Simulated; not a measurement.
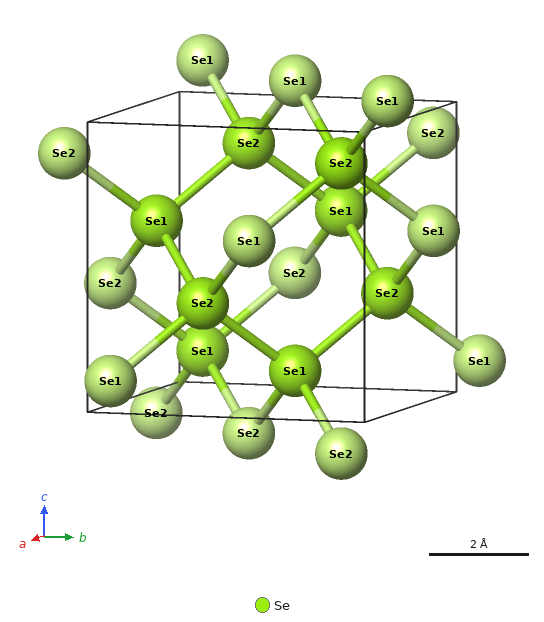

Fig. 1: The structure (ball-and-stick view of the cell 4 times as large as that of the calculation, set on its symmetry axes, seen slightly off an axis; neighbours outside the cell are drawn fainter; atoms are numbered from 1 in the order of the input). Near neighbours in the crystal (not all of them lie inside the picture): Se has 4 Se at 2.56 Å.

**Single-point calculation, with input and output: Se**

System: Se (Fd-3m, 2 atoms in the cell).
Method: DFT, LDA (PW92), plane waves (420 eV) with PAW, scalar-relativistic, no spin polarisation.

It belongs to a series of runs on one base structure; here: volume × 0.88. Figures and captions count atoms from 1; the log counts them from 0 in places.

### Log
```
Warning: [file] the record states the generating functional pbe (its physics header spells it `PBE`), which answers neither for hamiltonian.xc's functional nor for the lda family's — results may be inconsistent (PPs are generated against a specific XC)
Engine: dft, x86_64-unknown-linux-gnu
Pseudopotentials: kind: paw
Pseudopotential: Se, paw, valence charge 16, recommended cutoff 420 eV (normal), [file]
Functional definition: SPW92
  exchange = slater_x
  correlation = pw_c
Crystal: 2 atoms, lattice volume = 51.629 Å³
Basis set: ecut = 420 eV, 965 PW (Γ)
Bands: 20, of which v1, the nominal top of the filled ones, is band 16 counted from 1 (15 counted from 0)
Symmetry: 48 space group operations
Space group: Fd-3m (ITA 227), of the structure as read, at distance tolerance 3.7e-5 Å
k-points: 47 of 1000
Non-local potential: Se, projectors of the file, l = 0: 2, l = 1: 2, l = 2: 3, l = 3: 1
PAW form: soft (Blöchl's): semilocal exchange-correlation on the pseudo side does not see the compensation charge
PAW frozen core: Se, regenerated for the run's functional, and the local potential with it (the file was generated under x = pbe(κ = 0.804, μ = 0.2195149727645171), c = pbe(β = 0.06672455060314922))
PAW one-centre angular grid: Se, 590 points (default); XC on 64 Gauss nodes
Initial density: superposition of atomic densities (neutral atoms: chi_scale 0, normalization atom), corrected by the library's trained network
Initial wavefunctions: pseudopotential atomic-orbital guess
Functional: x = slater, c = lda
SCF iter   1: F=—  HF=-10765.280892 eV  |F-HF|=—  |Δ(HF+E_count)|=         —  Δρ=3.89e-3  dr2=2.96e-3  ethr=1.77e-3  ⟨swp⟩=5.1  Hψ=4245  notcnv=0
preconditioner: auto → LDOS  [metal: Δε(μ)=0.014 eV  Ē_g=10.885 eV  σ=0.100 eV  W_gap=0.03  n_scr=14 (ndim 8)  ℏωp=17.9 eV  f_vac=0.124  D(μ)=1.64/eV (n_scr^D=14)  β→1.0]
SCF iter   2: F=—  HF=-10765.279377 eV  |F-HF|=—  |Δ(HF+E_count)|=   1.52e-3  Δρ=3.23e-4  dr2=2.20e-5  ethr=9.24e-6  ⟨swp⟩=2.0  Hψ=1879  notcnv=0
SCF iter   3: F=—  HF=-10765.279267 eV  |F-HF|=—  |Δ(HF+E_count)|=   1.10e-4  Δρ=1.42e-4  dr2=1.30e-5  ethr=6.89e-8  ⟨swp⟩=2.9  Hψ=2109  notcnv=0
SCF iter   4: F=—  HF=-10765.279233 eV  |F-HF|=—  |Δ(HF+E_count)|=   3.42e-5  Δρ=3.76e-5  dr2=1.10e-6  ethr=4.06e-8  ⟨swp⟩=2.0  Hψ=1710  notcnv=0
iter 5 did not close the SCF: its close was put off for the readings that it lacked (scf_convergence_deferred on its scf_iter line)
SCF iter   5: F=-10765.279232 eV  HF=-10765.279232 eV  |F-HF|=3.55e-8  |Δ(HF+E_count)|=   1.28e-6  Δρ=4.76e-6  dr2=2.22e-8  ethr=3.44e-9  ⟨swp⟩=2.0  Hψ=1710  notcnv=0
SCF iter   6: F=-10765.279232 eV  HF=-10765.279232 eV  |F-HF|=6.73e-11  |Δ(HF+E_count)|=   1.73e-8  Δρ=4.36e-7  dr2=7.64e-11  ethr=6.94e-11  ⟨swp⟩=4.9  Hψ=5282  notcnv=0
SCF 1 converged in 6 iterations: F = -10765.279232 eV  dr2 = 7.64e-11
  greatest PAW one-centre occupation: 1.000 electrons in one spin orbital (limit 2), on the Se atom at site 1 (counted from 0), in its partial waves of l = 2
SCF converged after 6 iterations
Free energy (F): -10765.279232 eV
Harris-Foulkes:  -10765.279232 eV  (|F-HF|=6.73e-11)
Internal energy: -10765.225622 eV  (E = F + TS)
E sigma→0 (E₀):  -10765.252427 eV
Entropy (-TS):   -0.053610 eV (-26.805 meV/atom)
Fermi energy:    8.070463 eV
--- Per-component energies (eV) ---
  E_band       = -806.795680
  E_kinetic    = 238.010639
  E_local      = -5124.331623  (includes V_loc(G=0)·N_el)
  E_nonlocal   = -1175.257371
  E_hartree    = 2513.523517
  E_xc         = -207.275867
  E_vxc        = -196.908125  (∫ρ·V_xc dr)
  E_paw        = -3654.850648  (= ΣΔE_a)
  E_vpaw       = 424.644401  (= ΣTr[D̂ρ^β])
  E_aug_tail   = -0.001183  (compensation charges beyond the density's cutoff)
  E_ewald      = -3359.477811
  E_core_change = 4.434725  (= ΣΔE_core)
  E_smearing   = -0.053610  (= −TS)
  E_closure    = -0.000000  (closes the sum)
  Σ components = -10765.279232   (vs F -10765.279232, Δ=0.00e0)
--- Stress (GPa, compression-positive) ---
        7.840977      -0.000000       0.000000
       -0.000000       7.840977      -0.000000
       -0.000000       0.000000       7.840977
  P = ⅓ Tr σ = 7.8410 GPa (78.410 kbar)
--- Band table (eV; the first three rows and the last of 47) ---
  k-point 0: bands = ["-40.9218", "-40.9218", "-40.9218", "-40.9109", "-40.9109", "-40.8846", "-40.8846", "-40.8809", "-40.8809", "-40.8809", "-8.6987", "-1.5715", "3.9598", "3.9598", "3.9598", "7.0151", "7.0151", "7.0151", "12.1505", "15.5583"]
  k-point 1: bands = ["-40.9222", "-40.9222", "-40.9214", "-40.9102", "-40.9102", "-40.8856", "-40.8856", "-40.8813", "-40.8801", "-40.8801", "-8.6138", "-1.8627", "3.8417", "3.8417", "3.9581", "7.1914", "7.1924", "7.1924", "12.5585", "15.1910"]
  k-point 2: bands = ["-40.9233", "-40.9233", "-40.9203", "-40.9087", "-40.9087", "-40.8874", "-40.8874", "-40.8824", "-40.8788", "-40.8788", "-8.3684", "-2.5804", "3.5811", "3.5811", "3.8386", "7.5928", "7.5928", "7.8373", "13.4579", "14.8152"]
  k-point 46: bands = ["-40.9280", "-40.9280", "-40.9048", "-40.9048", "-40.8980", "-40.8980", "-40.8944", "-40.8944", "-40.8740", "-40.8740", "-6.0471", "-6.0471", "1.7833", "1.7833", "6.8528", "6.8528", "9.8299", "9.8299", "14.1278", "14.1278"]
```

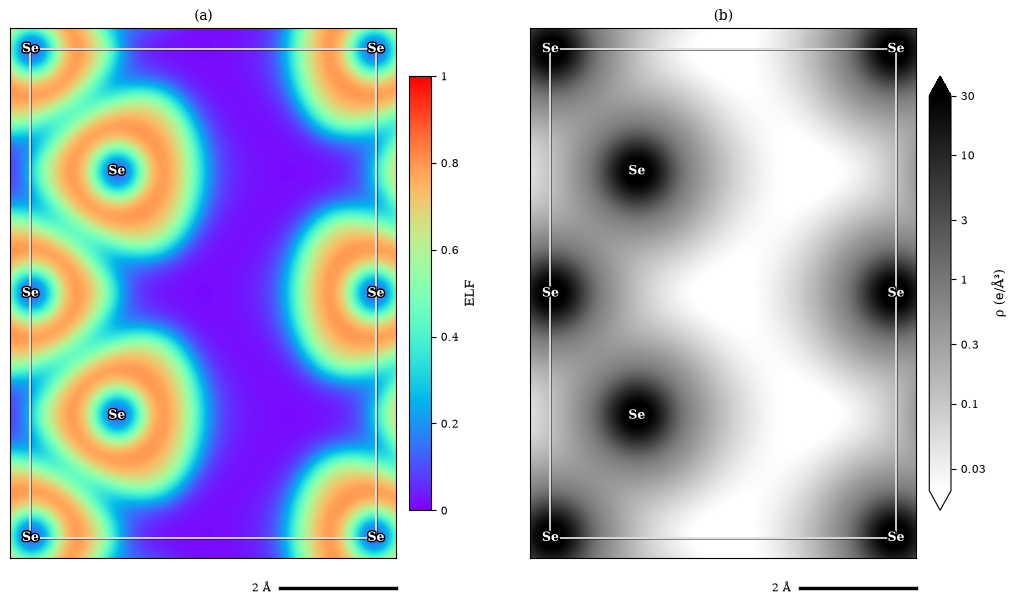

Fig. 2: (a) ELF; (b) valence charge density (pseudo) on the (110) plane of the conventional cell. The section cuts through Se sites. Se–Se (2.56 Å): the density is about 0.44 e/Å³ at the midpoint; the ELF peaks at about 0.75 between the atoms. Away from the nuclei the density in this plane falls to 0.01 e/Å³ at its lowest. The fields are those of the smooth PAW valence density.

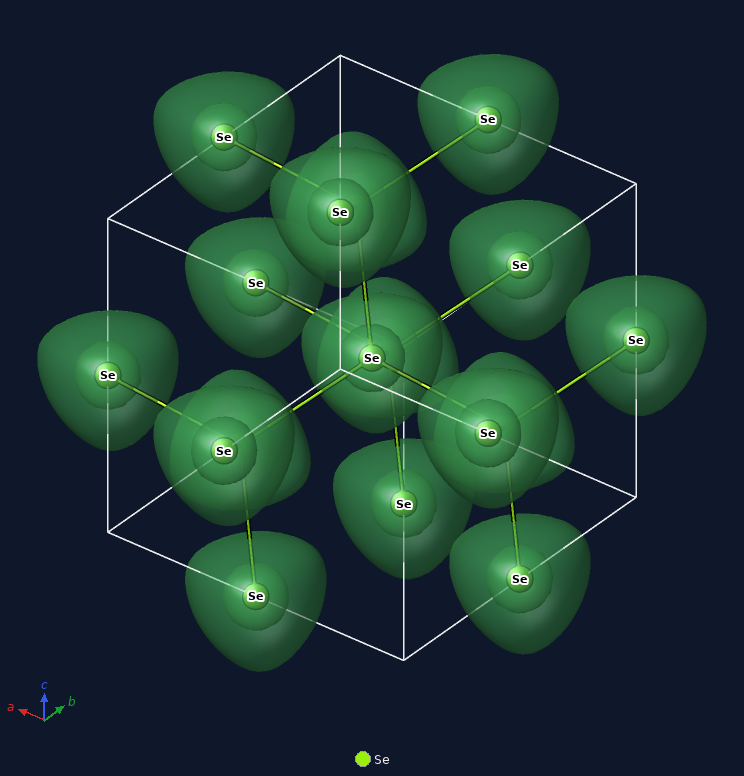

Fig. 3: Isosurface of the ELF at 0.65 (green), seen at an oblique angle. Core shells and regions of very low density are left out. Sticks mark near contacts. The outline is the cell set on symmetry axes. Values along some short contacts: Se–Se (2.56 Å): the ELF peaks at about 0.75 between the atoms.

This output came from the following input.

### The input
```yaml
crystal:
  lattice:
    - [0.0, 2.9554300603, 2.9554300603]
    - [2.9554300603, 0.0, 2.9554300603]
    - [2.9554300603, 2.9554300603, 0.0]
  atoms:
    - { symbol: Se, position: [0.125, 0.125, 0.125] }
    - { symbol: Se, position: [0.875, 0.875, 0.875] }
hamiltonian:
  xc: lda
  pseudopotentials:
    kind: paw
    paw:
      Se: "pseudopotentials/Se.paw"
basis:
  ecutwfc: 420
  fft_grid_basis: typed
kpoints:
  mp_grid: { grid: [10, 10, 10], shift: [0, 0, 0] }
magnetization:
  spin_polarized: false
scf:
  occupations: { method: fermi_dirac, width: 0.1 }
  lower_state_search: "off"
output:
  stress: true
  write_density: true
  write_potential: true
  elf: true
  volumetric_format: npy
```

Launch command:
```bash
dft run input.yaml --threads 2 --pin off --max-ram 5120MiB --backend cpu --events-out ev --progress --plain --runs-dir out
```

### Results in brief

- outcome: converged
- space group (tolerance 0.01 Å): Fd-3m (227)
- electrons treated: 32
- free energy: −10765.2792 eV
- Fermi energy: 8.070 eV
- pressure: 7.84 GPa
- hardware: 2 threads of Intel Xeon @ 2.90GHz (Ice Lake), 192 GiB of memory available, shared host
- wall time: 1.4 s (CPU time 2.5 s)
- peak memory: 0.4 GiB

Warnings of the run: the PAW datasets were made with another functional. The cell is under a pressure of 7.8 GPa at this level, so it is not at its volume of zero pressure.
